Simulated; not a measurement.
# What a change does: band-structure calculation on BeBr2

System: BeBr2 (Fm-3m, 3 atoms in the cell).
Method of run 1: DFT, r2SCAN, plane waves, PAW, no spin polarisation.

The structure was built on a prototype by a generator. The geometry comes from this level: r2SCAN (a point of a series of strains). Text and figures count atoms from 1; the logs count them from 0 in places.

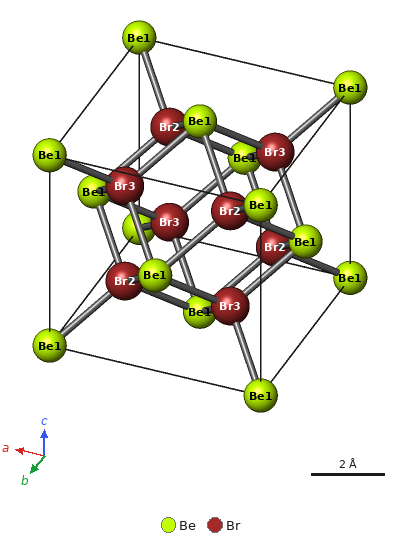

Figure 1. The structure as given in the input (ball-and-stick view of the cell 4 times as large as that of the calculation, set on its symmetry axes, seen at an oblique angle; atoms are numbered from 1 in the order of the input). Near neighbours in the crystal (not all of them lie inside the picture): Be has 8 Br at 2.73 Å; Br has 4 Be at 2.73 Å.

**Input, run 1**
```yaml
crystal:
  lattice:
    - [0.0, 3.1502025416, 3.1502025416]
    - [3.1502025416, 0.0, 3.1502025416]
    - [3.1502025416, 3.1502025416, 0.0]
  atoms:
    - { symbol: Be, position: [0.0, 0.0, 0.0] }
    - { symbol: Br, position: [0.25, 0.25, 0.25] }
    - { symbol: Br, position: [0.75, 0.75, 0.75] }
kpoints:
  mp_grid: { grid: [8, 8, 8] }
  band_path:
    path:
      - [0.0, 0.0, 0.0]
      - [0.5, 0.0, 0.5]
      - [0.625, 0.25, 0.625]
      - [0.375, 0.375, 0.75]
      - [0.5, 0.5, 0.5]
      - [0.5, 0.25, 0.75]
    npoints: 1
hamiltonian:
  xc: r2scan
scf:
  occupations: { method: fixed }
  n_extra_bands: 4
output:
  forces: true
  stress: true
  eigenvalues: true
```

Hardware: 4 threads of an Arm (aarch64) CPU, shared host.

**Output, shortened to warnings, some set-up lines, iterations and results (run 1)**
```
Basis set: ecut = 500 eV, 1591 PW (Γ), exchange–correlation on 144×144×144 points (64 copies of the dense FFT grid, shifted against one another)
Symmetry: 48 space group operations
k-points: 29 of 512
Initial density: superposition of atomic densities (neutral atoms: chi_scale 0, normalization atom), corrected by the library's trained network
[...]
SCF iter   1: F=—  HF=-5678.903054 eV  |F-HF|=—  |Δ(HF+E_count)|=         —  Δρ=8.01e-3  dr2=8.40e-2  dr2_τ=1.26e-2  ethr=1.77e-3  ⟨swp⟩=6.3  Hψ=2308  notcnv=0  defer=47
SCF iter   2: F=—  HF=-5678.951376 eV  |F-HF|=—  |Δ(HF+E_count)|=   4.83e-2  Δρ=2.08e-3  dr2=2.82e-3  dr2_τ=4.54e-4  ethr=5.25e-4  ⟨swp⟩=2.6  Hψ=865  notcnv=0  defer=46
SCF iter   3: F=—  HF=-5678.953546 eV  |F-HF|=—  |Δ(HF+E_count)|=   2.17e-3  Δρ=8.31e-4  dr2=3.25e-4  dr2_τ=9.56e-6  ethr=1.76e-5  ⟨swp⟩=2.9  Hψ=621  notcnv=0  defer=53
SCF iter   4: F=—  HF=-5678.953800 eV  |F-HF|=—  |Δ(HF+E_count)|=   2.54e-4  Δρ=9.15e-5  dr2=9.45e-6  dr2_τ=1.86e-7  ethr=2.03e-6  ⟨swp⟩=2.7  Hψ=620  notcnv=0  defer=53
SCF iter   5: F=—  HF=-5678.953797 eV  |F-HF|=—  |Δ(HF+E_count)|=   2.73e-6  Δρ=2.42e-5  dr2=7.00e-7  dr2_τ=1.01e-8  ethr=5.91e-8  ⟨swp⟩=2.0  Hψ=540  notcnv=0  defer=4
SCF iter   6: F=-5678.953797 eV  HF=-5678.953797 eV  |F-HF|=4.55e-12  |Δ(HF+E_count)|=   6.00e-8  Δρ=2.23e-6  dr2=4.10e-9  dr2_τ=2.46e-10  ethr=6.25e-10  ⟨swp⟩=7.7  Hψ=2004  …
SCF 1 converged in 6 iterations: F = -5678.953797 eV  dr2 = 4.10e-9
NSCF: frozen V_eff on 6 k-points
SCF converged after 6 iterations
Free energy (F): -5678.953797 eV
Harris-Foulkes:  -5678.953797 eV  (|F-HF|=4.55e-12)
Internal energy: -5678.953797 eV  (E = F + TS)
E sigma→0 (E₀):  -5678.953797 eV
Fermi energy:    5.635414 eV
--- Per-component energies (eV) ---
  E_band       = -14.680937
  E_kinetic    = 286.993701
  E_local      = -377.256048  (includes V_loc(G=0)·N_el)
  E_nonlocal   = 144.182129
  E_hartree    = 95.689088
  E_xc         = -519.336229
  E_vxc        = -249.656726  (∫ρ·V_xc dr)
  E_paw        = -4601.123052  (= ΣΔE_a)
  E_vpaw       = -22.366723  (= ΣTr[D̂ρ^β])
  E_aug_tail   = -0.000000  (compensation charges beyond the density's cutoff)
  E_vtau       = 12.045474  (kinetic-family band-sum trace: ∫τ·v_τ [+ j·A + Jᵃ·Aᵃ] dr)
  E_ewald      = -707.774971
  E_core_change = -0.328414  (= ΣΔE_core)
  E_smearing   = -0.000000  (= −TS)
  E_closure    = 0.000000  (closes the sum)
  Σ components = -5678.953797   (vs F -5678.953797, Δ=0.00e0)
--- Forces (eV/Å), atoms counted from 1 ---
  atom   1  Be    -0.00000000     0.00000000    -0.00000000
  atom   2  Br     0.00000000     0.00000000     0.00000000
  atom   3  Br    -0.00000000    -0.00000000    -0.00000000
  max |Σ_I F_I| component: 3.70e-17 eV/Å
--- Stress (GPa, compression-positive) ---
        5.054452      -0.000000       0.000000
       -0.000000       5.054452      -0.000000
        0.000000      -0.000000       5.054452
  P = ⅓ Tr σ = 5.0545 GPa (50.545 kbar)
```

The input of run 2 differs as follows (lines with − go, lines with + come):
```diff
-  xc: r2scan
+  xc: pbe
-  occupations: { method: fixed }
+  occupations: { method: fermi_dirac, width: 0.02 }
```

What does this change do to the results?

The total energies belong to different methods, so their difference says nothing on which is more stable or more accurate. The gap on the mesh goes from 1.03 to 0.42 eV. The functional changes from r2SCAN to PBE. The number of SCF iterations is the same. The default cutoff goes from 500 to 420 eV with the change. The plane waves at Γ go from 1591 to 1243.

**Output, shortened to warnings, some set-up lines, iterations and results (run 2)**
```
Basis set: ecut = 420 eV, 1243 PW (Γ), exchange–correlation on 60×60×60 points (8 copies of the dense FFT grid, shifted against one another)
Symmetry: 48 space group operations
k-points: 29 of 512
Initial density: superposition of atomic densities (neutral atoms: chi_scale 0, normalization atom), corrected by the library's trained network
[...]
SCF iter   1: F=—  HF=-5658.803346 eV  |F-HF|=—  |Δ(HF+E_count)|=         —  Δρ=3.40e-3  dr2=1.16e-2  ethr=1.77e-3  ⟨swp⟩=8.3  Hψ=2543  notcnv=0
SCF iter   2: F=—  HF=-5658.800774 eV  |F-HF|=—  |Δ(HF+E_count)|=   2.57e-3  Δρ=9.01e-4  dr2=7.65e-4  ethr=7.27e-5  ⟨swp⟩=2.5  Hψ=912  notcnv=0
SCF iter   3: F=—  HF=-5658.800747 eV  |F-HF|=—  |Δ(HF+E_count)|=   2.64e-5  Δρ=4.35e-4  dr2=8.81e-5  ethr=4.78e-6  ⟨swp⟩=2.4  Hψ=536  notcnv=0
SCF iter   4: F=—  HF=-5658.800906 eV  |F-HF|=—  |Δ(HF+E_count)|=   1.59e-4  Δρ=4.14e-5  dr2=1.50e-6  ethr=5.51e-7  ⟨swp⟩=2.4  Hψ=596  notcnv=0
SCF iter   5: F=-5658.800907 eV  HF=-5658.800907 eV  |F-HF|=5.86e-9  |Δ(HF+E_count)|=   2.73e-7  Δρ=3.18e-6  dr2=1.16e-8  ethr=9.39e-9  ⟨swp⟩=2.7  Hψ=590  notcnv=0
SCF iter   6: F=-5658.800907 eV  HF=-5658.800907 eV  |F-HF|=6.10e-10  |Δ(HF+E_count)|=   1.12e-8  Δρ=6.33e-7  dr2=1.46e-10  ethr=7.28e-11  ⟨swp⟩=2.8  Hψ=1381  notcnv=0
SCF 1 converged in 6 iterations: F = -5658.800907 eV  dr2 = 1.46e-10
NSCF: frozen V_eff on 6 k-points
SCF converged after 6 iterations
Free energy (F): -5658.800907 eV
Harris-Foulkes:  -5658.800907 eV  (|F-HF|=6.10e-10)
Internal energy: -5658.800907 eV  (E = F + TS)
E sigma→0 (E₀):  -5658.800907 eV
Entropy (-TS):   -0.000000 eV (-0.000 meV/atom)
Fermi energy:    6.097752 eV
--- Per-component energies (eV) ---
  E_band       = -7.825567
  E_kinetic    = 285.246322
  E_local      = -375.512167  (includes V_loc(G=0)·N_el)
  E_nonlocal   = 145.177465
  E_hartree    = 93.964778
  E_xc         = -547.205516
  E_vxc        = -226.119535  (∫ρ·V_xc dr)
  E_paw        = -4552.696816  (= ΣΔE_a)
  E_vpaw       = -24.547244  (= ΣTr[D̂ρ^β])
  E_aug_tail   = -0.000001  (compensation charges beyond the density's cutoff)
  E_ewald      = -707.774971
  E_smearing   = -0.000000  (= −TS)
  E_closure    = -0.000000  (closes the sum)
  Σ components = -5658.800907   (vs F -5658.800907, Δ=0.00e0)
--- Forces (eV/Å), atoms counted from 1 ---
  atom   1  Be    -0.00000000     0.00000000    -0.00000000
  atom   2  Br     0.00000000    -0.00000000     0.00000000
  atom   3  Br     0.00000000     0.00000000     0.00000000
  max |Σ_I F_I| component: 6.48e-17 eV/Å
--- Stress (GPa, compression-positive) ---
        5.021701      -0.000000       0.000000
        0.000000       5.021701       0.000000
       -0.000000       0.000000       5.021701
  P = ⅓ Tr σ = 5.0217 GPa (50.217 kbar)
```

**The two runs side by side**

| quantity | run 1 | run 2 |
| --- | --- | --- |
| outcome | converged | converged |
| free energy per atom (eV) | −1892.9846 | −1886.2670 |
| gap on the mesh (eV) | 1.03 | 0.42 |
| pressure (GPa) | 5.05 | 5.02 |
| largest force (eV/Å) | 0.000 | 0.000 |
| SCF iterations | 6 | 6 |
| irreducible k-points | 29 | 29 |
| plane waves at Γ | 1591 | 1243 |
| wall time (shared host) | 1.6 s | 0.66 s |

For run 1: The cell is under a pressure of 5.1 GPa at this level, so it is not at its volume of zero pressure. For run 2: The cell is under a pressure of 5.0 GPa at this level, so it is not at its volume of zero pressure.
